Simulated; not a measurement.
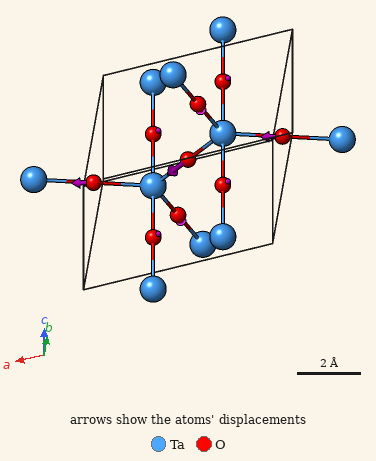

One vibrational mode of crystalline Ta2O5 (a generated structure) at the zone centre. Displacements are drawn as purple arrows; their common scale and sign are arbitrary. Style: ball-and-stick. Shown: the cell of the calculation, from a free direction.

These are results of DFT PBE, scalar-relativistic, plane waves, PAW, not measurements. Set-up: plane-wave cutoff 420 eV; k-point mesh 6 × 6 × 8; occupations fixed; no spin polarisation.

Frequencies are those without the non-analytic (LO–TO) term.

Question: What mode is this, and where does it lie in the spectrum?

Answer: This is the E₁u mode (doubly degenerate; one member of the set is drawn) at 686 cm⁻¹, optical level 11 of 12, counted from below (1 lower level is imaginary, so the structure is unstable), infrared-active by symmetry. Of the bonds it mainly stretches O–Ta, some lengthening while others shorten; the kinetic energy is shared as O 96 %, Ta 4 %. Its infrared intensity is 160 (D/Å)²/amu for the set.

The PBE phonon run behind this needed 5 min on 4 threads of Arm Neoverse V1, with a peak memory of 3 GiB. The command was `dft run input.yaml --threads 4 --pin off --max-ram 8192MiB --backend cpu --events-out ev --progress --plain --runs-dir out`. The host was shared, and the program was a development build.
